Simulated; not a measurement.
Geometry relaxation of AlCu

System: AlCu (Fm-3m, 2 atoms in the cell).
Method: DFT, PBE, PAW with the program's default frozen-core files, scalar-relativistic, no spin polarisation.

The structure was built on a prototype by a generator; it need not be a known phase. Its volume is 0.70 times that of the source entry. It belongs to a series of runs on one base structure; here: rocksalt relaxed under pressure, PAW files. Figures and captions count atoms from 1; the log counts them from 0 in places.

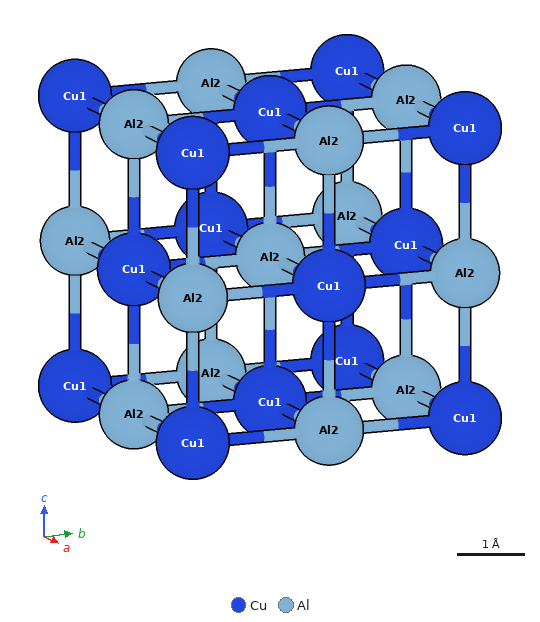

**Figure 1.** The structure as given in the input (ball-and-stick view of the cell 4 times as large as that of the calculation, set on its symmetry axes, seen slightly off an axis; atoms are numbered from 1 in the order of the input). Near neighbours in the crystal (not all of them lie inside the picture): Cu has 6 Al at 2.24 Å; Al has 6 Cu at 2.24 Å.

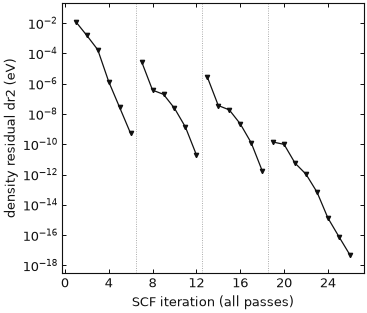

**Figure 2.** Convergence of the self-consistent field: density residual dr2 against the SCF iteration. The dotted lines part the SCF passes of the relaxation: geometry steps, rejected trials and re-solves on a re-selected basis. The passes take 6, 6, 6 and 8 iterations.

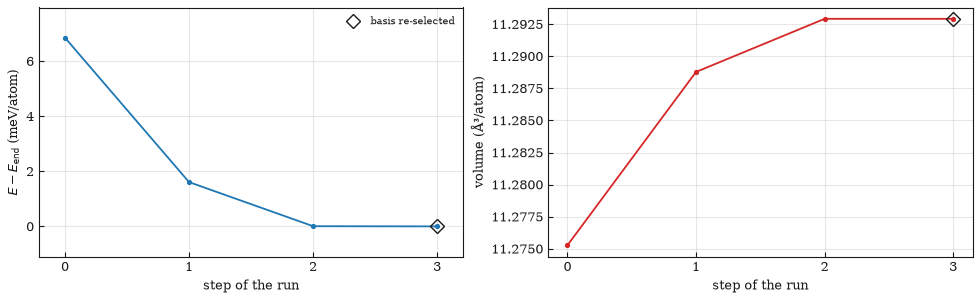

**Figure 3.** Progress of the relaxation, step by step (the first geometry is step 0 here and step 1 in the log). The energy falls by 6.8 meV per atom in 2 geometry steps. All forces vanish by symmetry, so only the cell relaxes. Pressure: 62.49 GPa at the start and 62.00 GPa at the end. No atom moves by more than 0.005 Å relative to the cell. Cell: a = b = c 4.485 → 4.487 Å (+0.1 %). Volume +0.2 %. The space group stays Fm-3m (No. 225). A last SCF at the same geometry on a re-selected plane-wave basis shifts the energy by next to nothing (0.0 meV per atom).

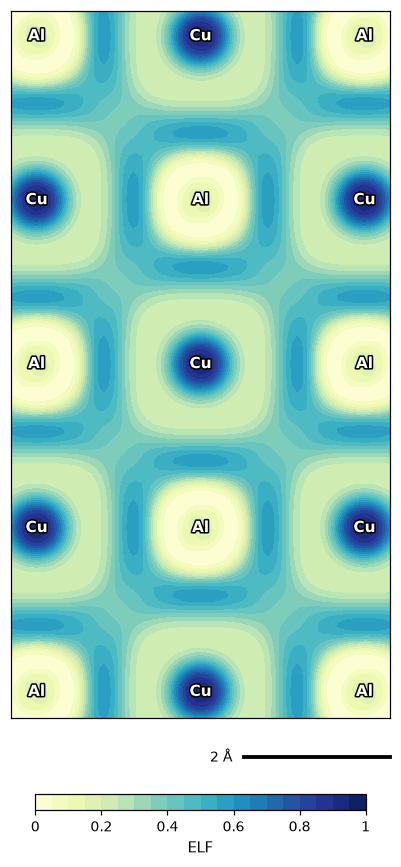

**Figure 4.** ELF on the (100) plane of the conventional cell. Atoms in the plane: Cu and Al. Al–Cu (2.24 Å): the ELF is about 0.45 at the midpoint, which marks metallic bonding. The strong features right at Cu lie inside the PAW spheres (semicore, d or f shells) and say nothing about bonding. The fields are those of the smooth PAW valence density.

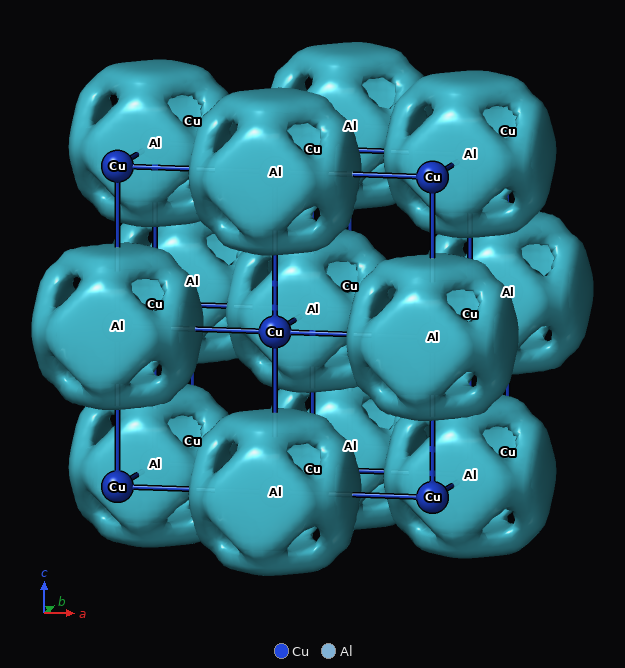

**Figure 5.** Isosurface of the ELF at 0.45 (cyan), seen slightly off an axis. Only the valence region is drawn (cores and ρ < 0.01 e/Å³ removed). Sticks mark near contacts. The outline is the cell set on symmetry axes. Along the contacts the grid gives the following. Al–Cu (2.24 Å): the ELF is about 0.45 at the midpoint, as expected for metallic bonding.

The input and output of the run follow.

The input:
```yaml
crystal:
  lattice:
    - [0.0, 2.2423793279, 2.2423793279]
    - [2.2423793279, 0.0, 2.2423793279]
    - [2.2423793279, 2.2423793279, 0.0]
  atoms:
    - { symbol: Cu, position: [0.0, 0.0, 0.0] }
    - { symbol: Al, position: [0.5, 0.5, 0.5] }
kpoints:
  mp_grid: { grid: [15, 15, 15] }
scf:
  occupations: { method: fermi_dirac, width: 0.05 }
hamiltonian:
  xc: pbe
  pseudopotentials: { kind: paw }
output:
  forces: true
  stress: true
  eigenvalues: true
  write_density: true
  write_potential: true
  elf: true
  volumetric_format: npy
relax:
  f_tol: 0.005
  max_steps: 40
  cell: { p_target: 62.0, stress_tol: 0.031 }
```

Launched with:
```bash
dft run input.yaml --threads 1 --pin off --max-ram 3584MiB --backend cpu --events-out ev --progress --plain --runs-dir out
```

What the program printed:
```
Engine: dft, x86_64-unknown-linux-gnu
Pseudopotentials: kind: paw
Pseudopotential: Cu, paw, valence charge 19, recommended cutoff 420 eV (normal), Cu.paw
Pseudopotential: Al, paw, valence charge 3, recommended cutoff 420 eV (normal), Al.paw
Functional definition: PBE
  parameter kappa = 0.804
  parameter beta = 0.06672455060314922
  exchange = pbe_x(kappa = kappa, mu = beta*pi^2/3)
  correlation = pbe_c(beta = beta)
Crystal: 2 atoms, lattice volume = 22.551 Å³
Basis set: ecut = 420 eV, 459 PW (Γ), exchange–correlation on 48×48×48 points (8 copies of the dense FFT grid, shifted against one another)
Bands: 15, of which v1, the nominal top of the filled ones, is band 11 counted from 1 (10 counted from 0)
Symmetry: 48 space group operations
Space group: Fm-3m (ITA 225), of the structure as read, at distance tolerance 2.8e-5 Å
k-points: 120 of 3375
Non-local potential: Cu, projectors of the file, l = 0: 3, l = 1: 2, l = 2: 3, l = 3: 1
Non-local potential: Al, projectors of the file, l = 0: 2, l = 1: 2, l = 2: 1
PAW form: soft (Blöchl's): semilocal exchange-correlation on the pseudo side does not see the compensation charge
PAW one-centre angular grid: Cu, 590 points (default); XC on 64 Gauss nodes
PAW one-centre angular grid: Al, 110 points (default); XC on 64 Gauss nodes
Initial density: superposition of atomic densities (neutral atoms: chi_scale 0, normalization atom), corrected by the library's trained network
Initial wavefunctions: pseudopotential atomic-orbital guess
Functional: x = pbe(κ = 0.804, μ = 0.2195149727645171), c = pbe(β = 0.06672455060314922)
SCF iter   1: F=—  HF=-7160.880603 eV  |F-HF|=—  |Δ(HF+E_count)|=         —  Δρ=9.30e-3  dr2=1.23e-2  ethr=1.77e-3  ⟨swp⟩=4.9  Hψ=8525  notcnv=0
preconditioner: auto → none  [metal: Δε(μ)=0.089 eV  Ē_g=11.096 eV  σ=0.050 eV  W_gap=0.42  n_scr=8 (ndim 8)  ℏωp=29.3 eV  f_vac=0.000  D(μ)=0.38/eV (n_scr^D=0)  sad-step TF]
SCF iter   2: F=—  HF=-7160.878799 eV  |F-HF|=—  |Δ(HF+E_count)|=   1.80e-3  Δρ=2.85e-3  dr2=1.54e-3  ethr=5.60e-5  ⟨swp⟩=2.7  Hψ=3710  notcnv=0  defer=23
SCF iter   3: F=—  HF=-7160.878383 eV  |F-HF|=—  |Δ(HF+E_count)|=   4.15e-4  Δρ=1.01e-3  dr2=1.75e-4  ethr=6.98e-6  ⟨swp⟩=2.1  Hψ=2534  notcnv=0  defer=23
SCF iter   4: F=—  HF=-7160.878362 eV  |F-HF|=—  |Δ(HF+E_count)|=   2.17e-5  Δρ=1.44e-4  dr2=1.37e-6  ethr=7.98e-7  ⟨swp⟩=2.2  Hψ=2389  notcnv=0  defer=23
SCF iter   5: F=—  HF=-7160.878353 eV  |F-HF|=—  |Δ(HF+E_count)|=   8.90e-6  Δρ=1.44e-5  dr2=2.68e-8  ethr=6.23e-9  ⟨swp⟩=2.0  Hψ=3085  notcnv=0  defer=23
SCF iter   6: F=-7160.878353 eV  HF=-7160.878353 eV  |F-HF|=2.51e-10  |Δ(HF+E_count)|=   9.13e-9  Δρ=2.08e-6  dr2=5.18e-10  ethr=1.22e-10  ⟨swp⟩=5.5  Hψ=9214  notcnv=0
SCF 1 converged in 6 iterations: F = -7160.878353 eV  dr2 = 5.18e-10
  greatest PAW one-centre occupation: 1.000 electrons in one spin orbital (limit 2), on the Cu atom at site 0 (counted from 0), in its partial waves of l = 0
relax step   1: F+E_penalty+E_count = -7160.87835267 eV  Δ(F+E_penalty+E_count) = +0.000e0 eV  max|allowed force component| = 7.560e-31 eV/Å  Δτ_max = 0.0000 Å  P = +62.486 GPa  Ω = 22.551 Å³  (6 SCF iters, dr2 threshold 1.00e-7 eV, accepted)
Crystal: 2 atoms, lattice volume = 22.578 Å³
Initial density: handed on by an earlier stage of this run
Initial wavefunctions: those handed on with the density
iter 1 solved again at ethr=1.35e-7 eV; its pass at ethr=3.10e-3 eV (dr2=2.97e-5 eV) is discarded
SCF iter   1: F=—  HF=-7160.888857 eV  |F-HF|=—  |Δ(HF+E_count)|=         —  Δρ=4.09e-4  dr2=2.87e-5  ethr=1.35e-7  ⟨swp⟩=1.0  Hψ=8996  notcnv=0
preconditioner: auto → none  [metal: Δε(μ)=0.080 eV  Ē_g=11.147 eV  σ=0.050 eV  W_gap=0.38  n_scr=8 (ndim 8)  ℏωp=29.2 eV  f_vac=0.000  D(μ)=0.38/eV (n_scr^D=0)]
SCF iter   2: F=—  HF=-7160.888838 eV  |F-HF|=—  |Δ(HF+E_count)|=   1.92e-5  Δρ=7.89e-5  dr2=3.75e-7  ethr=1.31e-7  ⟨swp⟩=2.2  Hψ=2365  notcnv=0
iter 3 did not close the SCF: its close was put off for the readings that it lacked (scf_convergence_deferred on its scf_iter line)
SCF iter   3: F=-7160.888837 eV  HF=-7160.888837 eV  |F-HF|=1.76e-7  |Δ(HF+E_count)|=   4.70e-7  Δρ=2.98e-5  dr2=1.98e-7  ethr=1.71e-9  ⟨swp⟩=2.0  Hψ=3111  notcnv=0
iter 4 did not close the SCF: its close was put off for the readings that it lacked (scf_convergence_deferred on its scf_iter line)
SCF iter   4: F=-7160.888837 eV  HF=-7160.888837 eV  |F-HF|=1.97e-8  |Δ(HF+E_count)|=   3.11e-8  Δρ=1.07e-5  dr2=2.40e-8  ethr=8.98e-10  ⟨swp⟩=2.2  Hψ=2607  notcnv=0
iter 5 did not close the SCF: its close was put off for the readings that it lacked (scf_convergence_deferred on its scf_iter line)
SCF iter   5: F=-7160.888837 eV  HF=-7160.888837 eV  |F-HF|=1.16e-9  |Δ(HF+E_count)|=   2.36e-9  Δρ=2.57e-6  dr2=1.37e-9  ethr=1.09e-10  ⟨swp⟩=2.0  Hψ=2476  notcnv=0
SCF iter   6: F=-7160.888837 eV  HF=-7160.888837 eV  |F-HF|=1.91e-11  |Δ(HF+E_count)|=  1.57e-10  Δρ=3.04e-7  dr2=2.01e-11  ethr=6.23e-12  ⟨swp⟩=4.1  Hψ=8652  notcnv=0
SCF 2 converged in 6 iterations: F = -7160.888837 eV  dr2 = 2.01e-11
relax step   2: F+E_penalty+E_count = -7160.88883720 eV  Δ(F+E_penalty+E_count) = -1.048e-2 eV  max|allowed force component| = 2.794e-31 eV/Å  Δτ_max = 0.0000 Å  P = +62.114 GPa  Ω = 22.578 Å³  energy of the carried Pulay correction = -1.660e-5 eV  (6 SCF iters, dr2 threshold 2.00e-7 eV, accepted)
Crystal: 2 atoms, lattice volume = 22.586 Å³
iter 1 solved again at ethr=1.29e-8 eV; its pass at ethr=3.10e-3 eV (dr2=2.83e-6 eV) is discarded
SCF iter   1: F=—  HF=-7160.892051 eV  |F-HF|=—  |Δ(HF+E_count)|=         —  Δρ=1.26e-4  dr2=2.73e-6  ethr=1.29e-8  ⟨swp⟩=1.0  Hψ=8981  notcnv=0
preconditioner: auto → none  [metal: Δε(μ)=0.080 eV  Ē_g=11.141 eV  σ=0.050 eV  W_gap=0.38  n_scr=8 (ndim 8)  ℏωp=29.2 eV  f_vac=0.000  D(μ)=0.39/eV (n_scr^D=0)]
SCF iter   2: F=—  HF=-7160.892037 eV  |F-HF|=—  |Δ(HF+E_count)|=   1.40e-5  Δρ=2.44e-5  dr2=3.60e-8  ethr=1.24e-8  ⟨swp⟩=2.2  Hψ=2387  notcnv=0
iter 3 did not close the SCF: its close was put off for the readings that it lacked (scf_convergence_deferred on its scf_iter line)
SCF iter   3: F=-7160.892037 eV  HF=-7160.892037 eV  |F-HF|=1.66e-8  |Δ(HF+E_count)|=   4.45e-8  Δρ=9.18e-6  dr2=1.87e-8  ethr=1.63e-10  ⟨swp⟩=2.0  Hψ=3111  notcnv=0
iter 4 did not close the SCF: its close was put off for the readings that it lacked (scf_convergence_deferred on its scf_iter line)
SCF iter   4: F=-7160.892037 eV  HF=-7160.892037 eV  |F-HF|=1.84e-9  |Δ(HF+E_count)|=   2.89e-9  Δρ=3.29e-6  dr2=2.25e-9  ethr=8.52e-11  ⟨swp⟩=2.2  Hψ=2600  notcnv=0
iter 5 did not close the SCF: its close was put off for the readings that it lacked (scf_convergence_deferred on its scf_iter line)
SCF iter   5: F=-7160.892037 eV  HF=-7160.892037 eV  |F-HF|=1.06e-10  |Δ(HF+E_count)|=  2.33e-10  Δρ=7.80e-7  dr2=1.26e-10  ethr=1.02e-11  ⟨swp⟩=2.0  Hψ=2490  notcnv=0
SCF iter   6: F=-7160.892037 eV  HF=-7160.892037 eV  |F-HF|=9.09e-13  |Δ(HF+E_count)|=  1.64e-11  Δρ=9.17e-8  dr2=1.82e-12  ethr=1.00e-12  ⟨swp⟩=3.6  Hψ=7777  notcnv=0
SCF 3 converged in 6 iterations: F = -7160.892037 eV  dr2 = 1.82e-12
relax step   3: F+E_penalty+E_count = -7160.89203684 eV  Δ(F+E_penalty+E_count) = -3.200e-3 eV  max|allowed force component| = 2.892e-30 eV/Å  Δτ_max = 0.0000 Å  P = +62.000 GPa  Ω = 22.586 Å³  energy of the carried Pulay correction = -2.168e-5 eV  (6 SCF iters, accepted)
Initial wavefunctions: pseudopotential atomic-orbital guess (no wavefunctions were taken with the density)
iter 1 solved again at ethr=3.35e-9 eV; its pass at ethr=3.10e-3 eV (dr2=7.38e-7 eV) is discarded
SCF iter   1: F=—  HF=-7160.892065 eV  |F-HF|=—  |Δ(HF+E_count)|=         —  Δρ=2.07e-6  dr2=1.40e-10  ethr=3.35e-9  ⟨swp⟩=4.0  Hψ=14103  notcnv=0
preconditioner: auto → none  [metal: Δε(μ)=0.080 eV  Ē_g=11.140 eV  σ=0.050 eV  W_gap=0.38  n_scr=8 (ndim 8)  ℏωp=29.2 eV  f_vac=0.000  D(μ)=0.39/eV (n_scr^D=0)]
SCF iter   2: F=—  HF=-7160.892051 eV  |F-HF|=—  |Δ(HF+E_count)|=   1.34e-5  Δρ=1.12e-6  dr2=9.87e-11  ethr=1.00e-12  ⟨swp⟩=2.1  Hψ=3138  notcnv=0
SCF iter   3: F=—  HF=-7160.892051 eV  |F-HF|=—  |Δ(HF+E_count)|=  5.55e-11  Δρ=3.90e-7  dr2=5.72e-12  ethr=1.00e-12  ⟨swp⟩=1.1  Hψ=1831  notcnv=0
iter 4 did not close the SCF: its close was put off for the readings that it lacked (scf_convergence_deferred on its scf_iter line)
SCF iter   4: F=-7160.892051 eV  HF=-7160.892051 eV  |F-HF|=3.64e-12  |Δ(HF+E_count)|=  6.37e-12  Δρ=9.27e-8  dr2=1.06e-12  ethr=1.00e-12  ⟨swp⟩=1.0  Hψ=1800  notcnv=0
iter 5 did not close the SCF: its close was put off for the readings that it lacked (scf_convergence_deferred on its scf_iter line)
SCF iter   5: F=-7160.892051 eV  HF=-7160.892051 eV  |F-HF|=2.73e-12  |Δ(HF+E_count)|=  9.09e-13  Δρ=2.29e-8  dr2=7.06e-14  ethr=1.00e-12  ⟨swp⟩=1.0  Hψ=1800  notcnv=0
iter 6 did not close the SCF: its close was put off for the readings that it lacked (scf_convergence_deferred on its scf_iter line)
SCF iter   6: F=-7160.892051 eV  HF=-7160.892051 eV  |F-HF|=0.00e0  |Δ(HF+E_count)|=  9.09e-13  Δρ=3.42e-9  dr2=1.36e-15  ethr=1.00e-12  ⟨swp⟩=1.0  Hψ=1800  notcnv=0
iter 7 did not close the SCF: its close was put off for the readings that it lacked (scf_convergence_deferred on its scf_iter line)
SCF iter   7: F=-7160.892051 eV  HF=-7160.892051 eV  |F-HF|=2.73e-12  |Δ(HF+E_count)|=  9.09e-13  Δρ=5.97e-10  dr2=8.07e-17  ethr=1.00e-12  ⟨swp⟩=1.0  Hψ=1800  notcnv=0
SCF iter   8: F=-7160.892051 eV  HF=-7160.892051 eV  |F-HF|=1.82e-12  |Δ(HF+E_count)|=    0.00e0  Δρ=1.60e-10  dr2=5.08e-18  ethr=1.00e-12  ⟨swp⟩=1.1  Hψ=4096  notcnv=0
SCF 4 converged in 8 iterations: F = -7160.892051 eV  dr2 = 5.08e-18
relax step   4: F+E_penalty+E_count = -7160.89205112 eV  Δ(F+E_penalty+E_count) = -1.428e-5 eV  max|allowed force component| = 3.418e-30 eV/Å  Δτ_max = 0.0000 Å  P = +62.001 GPa  Ω = 22.586 Å³  stress off target by 1.03e-3 GPa  SCF on the basis re-selected at this cell (its energy is not comparable with the rows above)  (8 SCF iters)
basis re-selected at this cell: Δ(F+E_penalty+E_count) = -1.428e-5 eV, ΔP = +0.001 GPa vs the last step (what re-selecting the basis moved, of the pressure what is left beyond the Pulay correction that the steps carried, after the strain that the cell walked since its last selection, with what the two solves' SCF thresholds leave and, on support functions, any second-order correction that the steps lacked; it is no measure of the basis error at this ecutwfc). This SCF's stress stands 1.03e-3 GPa from its target on what of the cell is left free (relax.cell.stress_tol is 3.10e-2 GPa) and its largest allowed force component is 3.42e-30 eV/Å (relax.f_tol is 5.00e-3 eV/Å): within both
SCF converged after 8 iterations
Free energy (F): -7160.892051 eV
Harris-Foulkes:  -7160.892051 eV  (|F-HF|=1.82e-12)
Internal energy: -7160.888698 eV  (E = F + TS)
E sigma→0 (E₀):  -7160.890375 eV
Entropy (-TS):   -0.003353 eV (-1.677 meV/atom)
Fermi energy:    15.672505 eV
--- Per-component energies (eV) ---
  E_band       = -386.451334
  E_kinetic    = 333.071800
  E_local      = -4901.340414  (includes V_loc(G=0)·N_el)
  E_nonlocal   = 397.954707
  E_hartree    = 2192.012786
  E_xc         = -133.958980
  E_vxc        = -150.681439  (∫ρ·V_xc dr)
  E_paw        = -2127.318079  (= ΣΔE_a)
  E_vpaw       = -449.481837  (= ΣTr[D̂ρ^β])
  E_aug_tail   = 0.000278  (compensation charges beyond the density's cutoff)
  E_ewald      = -2921.310795
  E_smearing   = -0.003353  (= −TS)
  E_closure    = -0.000000  (closes the sum)
  Σ components = -7160.892051   (vs F -7160.892051, Δ=0.00e0)
--- Forces (eV/Å), atoms counted from 1 ---
  atom   1  Cu    -0.00000000     0.00000000     0.00000000
  atom   2  Al     0.00000000    -0.00000000    -0.00000000
  max |Σ_I F_I| component: 2.10e-30 eV/Å
--- Stress (GPa, compression-positive) ---
       62.001026       0.000000       0.000000
       -0.000000      62.001026       0.000000
        0.000000      -0.000000      62.001026
  P = ⅓ Tr σ = 62.0010 GPa (620.010 kbar)
--- Band table (eV; the first three rows and the last of 120) ---
  k-point 0: bands = ["-98.8290", "-56.2008", "-56.2008", "-56.2008", "3.2641", "10.5673", "10.5673", "10.5673", "10.6311", "10.6311", "23.0424", "23.0424", "23.0424", "25.9927", "25.9927"]
  k-point 1: bands = ["-98.8289", "-56.2011", "-56.2008", "-56.2008", "3.3656", "10.5428", "10.5784", "10.5784", "10.6301", "10.6301", "22.0774", "22.9125", "22.9125", "25.7353", "26.2612"]
  k-point 2: bands = ["-98.8289", "-56.2020", "-56.2010", "-56.2010", "3.6685", "10.4715", "10.5485", "10.5485", "10.6902", "10.6902", "20.1865", "22.6291", "22.6291", "25.5746", "26.9008"]
  k-point 119: bands = ["-98.8285", "-56.2058", "-56.2055", "-56.2040", "9.0260", "9.7877", "9.8965", "10.4833", "11.4294", "13.0196", "13.3467", "13.9100", "15.4405", "25.9891", "27.6590"]
--- Relaxed structure (3 steps of the walk, 3 accepted, 1 SCFs on fresh bases) ---
  F+E_penalty+E_count = -7160.89205112 eV   max|allowed force component| = 3.418e-30 eV/Å   (the final SCF, on the basis selected at the relaxed cell)
  cell:  # Å, volume = 22.5858 Å³
    - [2.343871135131971e-33, 2.2435481037850775, 2.2435481037850775]
    - [2.2435481037850775, -1.0190744065791254e-34, 2.2435481037850775]
    - [2.2435481037850775, 2.2435481037850775, -3.770575304342737e-33]
  atoms:
    - { symbol: Cu, position: [-4.892696106836122e-38, 4.1937395201447023e-38, 4.193739520142159e-38] }
    - { symbol: Al, position: [0.49999999999999994, 0.49999999999999994, 0.49999999999999994] }
```

File rho_z.tsv:
```
# z_ang	rho[e/angstrom^3]
# format = dft-planar-average/11
# lattice	0.000000000	2.243548104	2.243548104
# lattice	2.243548104	-0.000000000	2.243548104
# lattice	2.243548104	2.243548104	-0.000000000
# sites	2
# site	29	0.000000000	-0.000000000	-0.000000000
# site	13	2.243548104	2.243548104	2.243548104
0.000000	3.155422e0
0.132202	2.879109e0
0.264405	2.218811e0
0.396607	1.508574e0
0.528809	9.694015e-1
0.661012	6.353790e-1
0.793214	4.476291e-1
0.925416	3.437159e-1
1.057619	2.861035e-1
1.189821	2.539283e-1
1.322023	2.345799e-1
1.454226	2.236648e-1
1.586428	2.202711e-1
1.718630	2.236648e-1
1.850833	2.345799e-1
1.983035	2.539283e-1
2.115237	2.861035e-1
2.247440	3.437159e-1
2.379642	4.476291e-1
2.511844	6.353790e-1
2.644047	9.694015e-1
2.776249	1.508574e0
2.908451	2.218811e0
3.040654	2.879109e0
```

Trajectory as extended XYZ (Å, eV, eV/Å), 4 frames, from step=1 to step=4:
```
2
Lattice="0.0000 2.2424 2.2424 2.2424 0.0000 2.2424 2.2424 2.2424 0.0000" Properties=species:S:1:pos:R:3:forces:R:3 step=1 energy=-7160.87835 pressure_GPa=62.49
Cu    0.0000    0.0000    0.0000    0.0000   0.0000   0.0000
Al    2.2424    2.2424    2.2424    0.0000   0.0000   0.0000
2
Lattice="0.0000 2.2433 2.2433 2.2433 0.0000 2.2433 2.2433 2.2433 0.0000" Properties=species:S:1:pos:R:3:forces:R:3 step=2 energy=-7160.88884 pressure_GPa=62.11
Cu    0.0000    0.0000    0.0000    0.0000   0.0000   0.0000
Al    2.2433    2.2433    2.2433    0.0000   0.0000   0.0000
2
Lattice="0.0000 2.2435 2.2435 2.2435 0.0000 2.2435 2.2435 2.2435 0.0000" Properties=species:S:1:pos:R:3:forces:R:3 step=3 energy=-7160.89204 pressure_GPa=62.00
Cu    0.0000    0.0000    0.0000    0.0000   0.0000   0.0000
Al    2.2435    2.2435    2.2435    0.0000   0.0000   0.0000
2
Lattice="0.0000 2.2435 2.2435 2.2435 0.0000 2.2435 2.2435 2.2435 0.0000" Properties=species:S:1:pos:R:3:forces:R:3 step=4 energy=-7160.89205 pressure_GPa=62.00
Cu    0.0000    0.0000    0.0000    0.0000   0.0000   0.0000
Al    2.2435    2.2435    2.2435    0.0000   0.0000   0.0000
```

Summary:

- outcome: converged
- space group (tolerance 0.01 Å): Fm-3m (225)
- electrons treated: 22
- free energy: −7160.8921 eV
- Fermi energy: 15.673 eV
- pressure: 62.00 GPa
- final volume: 22.59 Å³
- largest force (length of the vector) at the end: under 0.001 eV/Å
- final cell: a = 3.173 Å, b = 3.173 Å, c = 3.173 Å, α = 60.00°, β = 60.00°, γ = 60.00°
- hardware: 1 thread of Intel Xeon (Granite Rapids), 64 GiB of memory available, shared host
- wall time: 7.2 s
- peak memory: 0.4 GiB

Remarks:

The cell was relaxed to the target pressure of the input; what is minimised is then the enthalpy E + pV.
